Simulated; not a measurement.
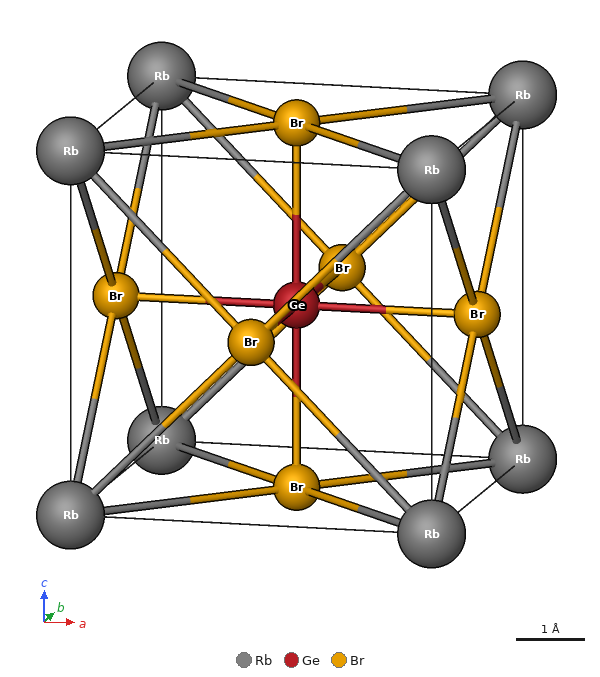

Reference structure: crystalline RbGeBr3 (built on the cubic perovskite type) at its r2SCAN-relaxed geometry. A ball-and-stick model of the cell of the calculation, seen slightly off an axis.

Computed with DFT, PBE, plane waves, PAW. (plane-wave cutoff 420 eV; k-point mesh 6 × 6 × 6; occupations fermi dirac; smearing width 0.02 eV; no spin polarisation)

Change: All lengths are scaled by +1.5 % (volume +4.6 %). The atoms were relaxed with r2SCAN under that strain, and this is a single point on that geometry.

> Predict the response.

Among the bonded contacts that change: Br–Rb 3.902 → 3.960 Å, Br–Ge 2.759 → 2.800 Å. The space group stays Pm-3m (No. 221). The energy falls by 1.1 meV per atom. Pressure: 0.7 GPa before, −0.4 GPa after. All forces vanish by symmetry.

The changed structure in the same view:

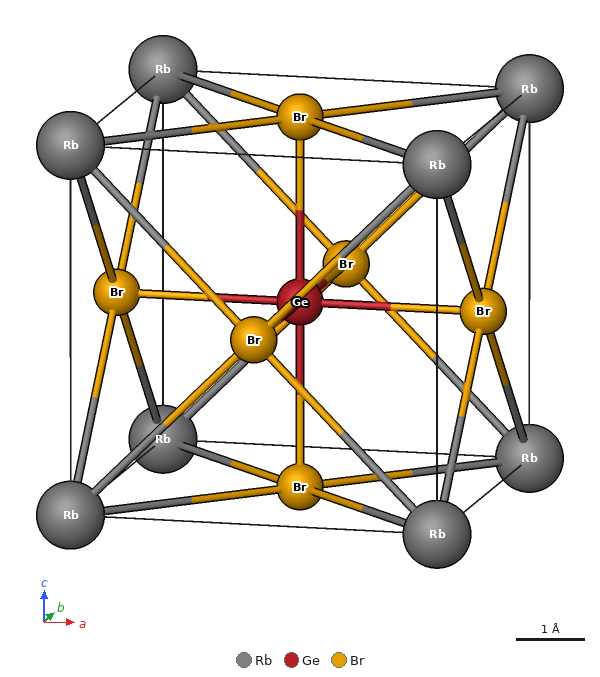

Timing: of two timed runs behind this (PBE single point; inputs of 5 atoms), the shorter needed 3.2 s of wall time and the longer 3.5 s, on 2 threads of Arm Neoverse V2. The hosts were shared, and the program was a development build.
